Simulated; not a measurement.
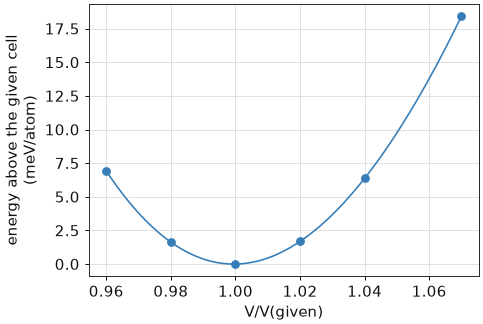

Plotted: energy above the given cell against V/V(given) for YbSe, space group P-6m2 (No. 187) (cell built by us, not taken from a database).

The given structure:
```xyz
2
Lattice="4.0062 0.0000 0.0000 -2.0031 3.4695 0.0000 0.0000 0.0000 3.7081" Properties=species:S:1:pos:R:3 pbc="T T T"
Yb    0.0000    0.0000    0.0000
Se    2.0031    1.1565    1.8541
```

How it was computed, with an electronic-structure code: plane-wave density functional theory, PAW datasets, Gaussian smearing 0.05 eV: equation of state, the given cell scaled in volume with shape and atoms relaxed at each volume (as far as symmetry leaves them free); third-order Birch-Murnaghan fit. Level: r2SCAN, no spin polarisation.

PAW set soft_2; wave cutoff 500 eV; k mesh 10×10×10.

V(given) is 25.77 Å³/atom.

From this curve and the settings, what does the calculation give for the pressure and gap on the k mesh at the same points?

The pressure falls from 2.231 GPa at V/V(given) 0.96 to −3.070 GPa at 1.07, and changes sign near 1.00. The gap on the k mesh is closed at 5 of the 6 points and is largest, 0.024 eV, at 1.07.

```csv
V/V(given),pressure (GPa),gap on the k mesh (eV)
0.96,2.231,0.000
0.98,1.041,0.000
1.00,-0.036,0.000
1.02,-1.014,0.000
1.04,-1.899,0.000
1.07,-3.070,0.024
```

Wall-clock times with 2 atoms in the input, where recorded: r2SCAN fixed-volume relaxation (5 runs), 51 to 57 s each; r2SCAN single point, 56 s. They ran on 2 threads of Arm Neoverse V2. Launch command: `dft run input.yaml --threads 2 --pin off --max-ram 2662MiB --backend cpu --events-out ev --progress --plain --runs-dir out`. This isn't a like-for-like benchmark. The hosts were shared, and the program was a development build.
